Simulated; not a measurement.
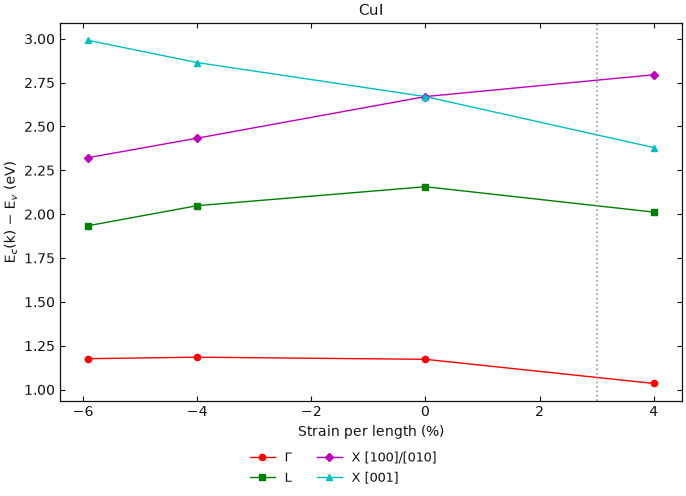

Lowest conduction level at each named k point, counted from the valence-band top at Γ. One run is left out (dotted line).

System: zincblende CuI, space group F-43m, 2 atoms in the primitive cell, relaxed with r2SCAN; unstrained, cubic a = 6.024 Å. The cell is strained biaxially in the xy plane; the length along z is relaxed again with r2SCAN. Points keep the names of the unstrained cell; those that the strain makes unlike carry their directions on the cubic axes x, y, z. Method: PBE, built-in PAW set, no spin polarisation, no spin-orbit coupling, 8×8×8 k mesh, 420 eV cutoff.

| strain | Γ (eV) | L (eV) | X [100]/[010] (eV) | X [001] (eV) |
| --- | --- | --- | --- | --- |
| −5.91 % | 1.18 | 1.93 | 2.32 | 2.99 |
| −4 % | 1.18 | 2.05 | 2.43 | 2.86 |
| 0 % | 1.17 | 2.16 | 2.67 | 2.67 |
| +4 % | 1.03 | 2.01 | 2.79 | 2.38 |

### What does the missing run, at +3 %, give?

Fits through the other points give 1.08 eV at Γ, 2.07 eV at L, 2.77 eV at X [100]/[010] and 2.46 eV at X [001] (parabolas). The run itself gives 1.06, 2.05, 2.75 and 2.48 eV, within 0.02 eV of the estimates.

### How does the strain split the X points of the conduction band?

Unstrained, the X points are equivalent. At −5.91 % the lowest conduction level is 2.32 eV at X [100]/[010] and 2.99 eV at X [001] above the valence top, a splitting of 0.67 eV, or 113 meV for each 1 % of strain on average.

The strain splits the threefold valence top at Γ, and levels count from its highest part. Spin-orbit coupling is left out, which matters for I. LDA, GGA and most meta-GGA functionals understate gaps.

Run times: 5 timed runs behind this (PBE single point; inputs of 2 atoms) took 1.3 to 7.7 s of wall time each (median 2.6 s), on 2 to 4 threads of AMD EPYC 7R43 (Zen 3) or Arm Neoverse V2 (where recorded). Launch command of the longest: `dft run input.yaml --threads 2 --pin off --max-ram 2211MiB --backend cpu --events-out ev --progress --plain --runs-dir out`. Some hosts were shared, and the program was a development build.
